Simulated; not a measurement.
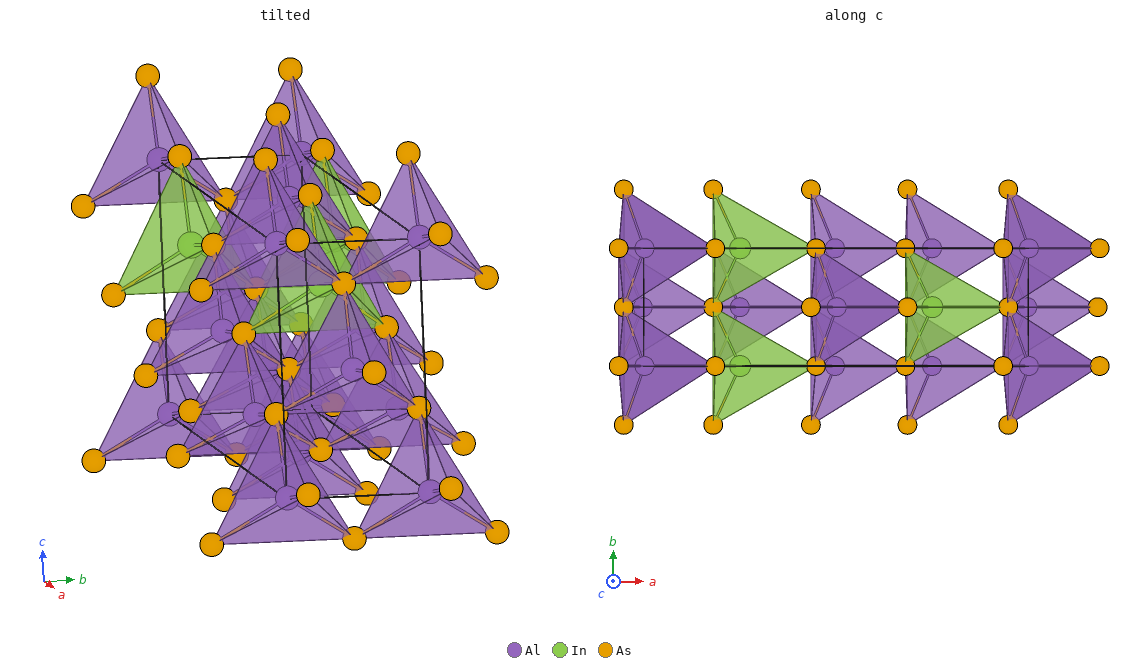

The figure gives a polyhedral picture of the atoms, viewed slightly off an axis and along the c axis. The outline marks the conventional unit cell. Some neighbours outside the box are added.

Al3InAs4, space group Cm (No. 8), a = 13.554 Å, b = 4.088 Å, c = 7.081 Å, α = 90.00°, β = 100.01°, γ = 90.00°. It derives from a structure type filled with these elements by a generator (whether the compound takes this form wasn't checked). Earlier steps of the study may have refined or changed the cell and positions. It was the input of a calculation with the program.

This one geometry was computed with an electronic-structure code (DFT, plane waves, PAW) at five levels of theory: PBE, PBE0, r2SCAN, HSE06 and PBE with spin-orbit coupling. It was relaxed beforehand with r2SCAN.

Question: Which level gives the highest pressure at this volume, and what does that say about its equilibrium volume?

Answer: Highest: PBE (1.9 GPa) and PBE with spin-orbit coupling (1.9 GPa), which points to the largest equilibrium volume. Lowest, with the smallest volume: PBE0 (0.0 GPa), r2SCAN (0.0 GPa) and HSE06 (0.1 GPa). Levels within 0.5 GPa of each other can't be told apart.

Question: How does the band gap change with the level of theory?

Answer: PBE with spin-orbit coupling: a gap of 1.15 eV, direct; PBE: a gap of 1.22 eV, direct; r2SCAN: a gap of 1.68 eV, indirect; HSE06: a gap of 1.97 eV, indirect; PBE0: a gap of 2.63 eV, indirect.

Question: Collect the results in a table.

Answer:
| level | cutoff (eV) | k-mesh of the run's cell | gap (eV) | pressure (GPa) |
| --- | --- | --- | --- | --- |
| PBE | 420 | 6×6×4 | 1.22 | 1.9 |
| PBE0 | 420 | 4×4×2 | 2.63 | 0.0 |
| r2SCAN | 500 | 6×6×4 | 1.68 | 0.0 |
| HSE06 | 420 | 4×4×2 | 1.97 | 0.1 |
| PBE with spin-orbit coupling | 420 | 6×6×4 | 1.15 | 1.9 |

Gaps are taken on the k-mesh, the band path or extra points of each run.

Time and hardware: 5 timed runs behind this (inputs of 8 atoms) needed 8.7 to 50 s of wall time each (median 42 s), on 2 threads of AMD EPYC 7R13 (Zen 3), plus one NVIDIA H100 GPU for 3 of the runs. For example: PBE band structure, 33 s on 2 threads; r2SCAN single point, 42 s on 2 threads; HSE06 single point, 45 s on one NVIDIA H100 GPU, with 2 threads; PBE0 single point, 50 s on one NVIDIA H100 GPU, with 2 threads. Each time covers all that its run computed. The hosts were shared, so the times are rough. The program was a development build.
